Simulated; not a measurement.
System: NaScSe₂, space group R-3m (No. 166), 4 atoms in the primitive cell, relaxed with r2SCAN; a = 3.927 Å, c = 20.638 Å (hexagonal axes). Starting point: PBE, built-in PAW set, no spin polarisation, no spin-orbit coupling, 4×4×4 k mesh, 420 eV cutoff, fixed occupations. Many-body step: G0W0 with empty bands 274, screening cutoff 120 eV and frequency treatment contour deformation.

In PBE the smallest gap over these k points is 1.25 eV, with direct gaps of 1.91 eV at Γ, 2.02 eV at Z and 2.52 eV at F.

What does G0W0 give?

Over the k points that were corrected, the smallest gap goes from 1.25 eV in PBE (Γ to F) to 2.69 eV in G0W0 (Γ to F), a change of +1.44 eV (+114 %). Counted from the valence top, the lowest empty level moves by +1.69 eV at Γ, +1.69 eV at Z and +1.44 eV at F; over the 11 points that were corrected the shifts run from +1.44 to +1.69 eV: a spread of 0.25 eV on a mean of 1.57 eV, so one scissor shift describes this level only roughly. Only two empty levels a point were corrected, so a higher one could drop under them. The top filled level also moves against the valence top, by −0.09 eV at F. Down to 1.8 eV under the top, the filled levels keep their depth under the top to within 0.13 eV.

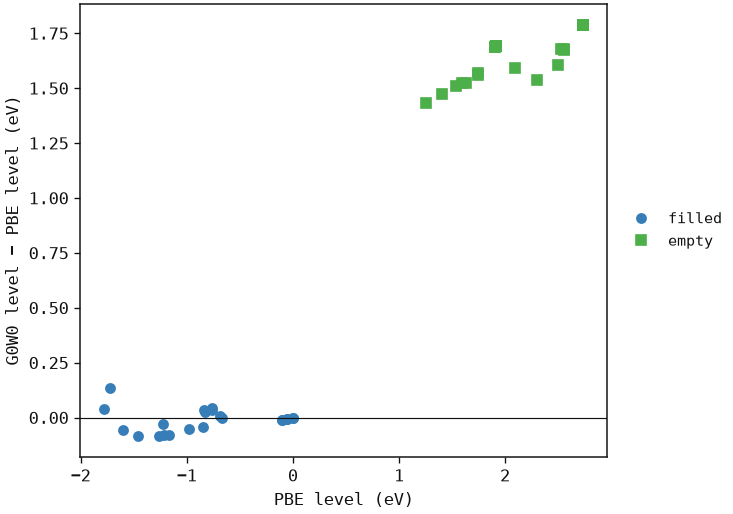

Change of each level from PBE to G0W0 against its PBE energy, both sets counted from their own valence top.

```
k point  PBE direct gap (eV)  G0W0 direct gap (eV)
      Γ                 1.91                  3.60
      Z                 2.02                  3.72
      F                 2.52                  4.04
```

The k mesh is coarse (spacing up to 0.47 Å⁻¹), so the values aren't converged. Spin-orbit coupling is left out, which matters for Se. The cell was built by a generator and needn't be a form met in nature. Bands, cutoffs and mesh are finite, so these values aren't at the basis limit.

Timing: the run behind this (4 atoms in its input) took 4.7 min (wall time) on 2 threads of Arm Neoverse V2, with a peak memory of 0.7 GiB. The command was `dft run input.yaml --threads 2 --pin off --max-ram 2211MiB --backend cpu --events-out ev --progress --plain --runs-dir out`. The host was shared, so the time is rough. The program was a development build.
